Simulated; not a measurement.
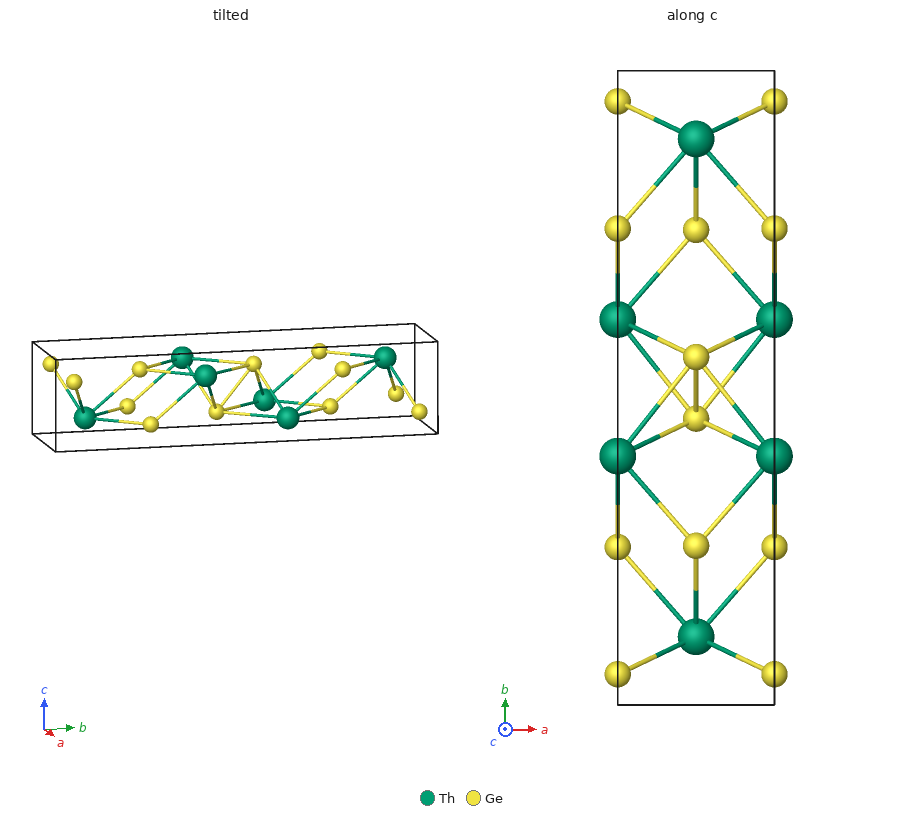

The image is a ball-and-stick drawing of a crystal, viewed slightly off an axis and along the c axis. Thin lines show the conventional unit cell, with boundary atoms drawn in all their periodic places.

ThGe$_{2}$, space group Cmcm (No. 63), a = 4.177 Å, b = 16.905 Å, c = 4.029 Å, α = 90.00°, β = 90.00°, γ = 90.00°. Origin of the cell: a structure type filled with these elements by a generator (whether the compound takes this form wasn't checked). Earlier steps of the study may have refined or changed the cell and positions. It went into a calculation with the program.

This one geometry was computed with an electronic-structure code (DFT, plane waves, PAW) at five levels of theory: PBE with spin-orbit coupling, PBE, PBEsol, LDA and r2SCAN.

### Which level gives the highest pressure at this volume, and what does that say about its equilibrium volume?

Highest: PBE with spin-orbit coupling (-0.2 GPa) and PBE (0.0 GPa), which points to the largest equilibrium volume. Lowest, with the smallest volume: LDA (-5.4 GPa). Levels within 0.5 GPa of each other can't be told apart.

### How does the band gap change with the level of theory?

All levels give a metal.

### Collect the results in a table.

| level | cutoff (eV) | k-mesh of the run's cell | gap (eV) | pressure (GPa) |
| --- | --- | --- | --- | --- |
| PBE with spin-orbit coupling | 420 | 8×8×8 | metal | -0.2 |
| PBE | 420 | 8×8×8 | metal | 0.0 |
| PBEsol | 420 | 8×8×8 | metal | -3.5 |
| LDA | 420 | 8×8×8 | metal | -5.4 |
| r2SCAN | 500 | 8×8×8 | metal | -0.6 |

Gaps are taken on the k-mesh, the band path or extra points of each run.

Wall-clock times with 6 atoms in the input: LDA single point, 18 s; PBEsol single point, 19 s; r2SCAN single point, 41 s; PBE single point, 85 s; PBE single point with spin-orbit coupling, 2.4 min. They ran on 4 threads of Intel Xeon Platinum 8175M (Skylake/Cascade Lake). Launch command: `dft run input.yaml --threads 4 --pin off --max-ram 6144MiB --backend cpu --events-out ev --progress --plain --runs-dir out`. This isn't a like-for-like benchmark. The hosts were shared with other jobs. The program was a development build.
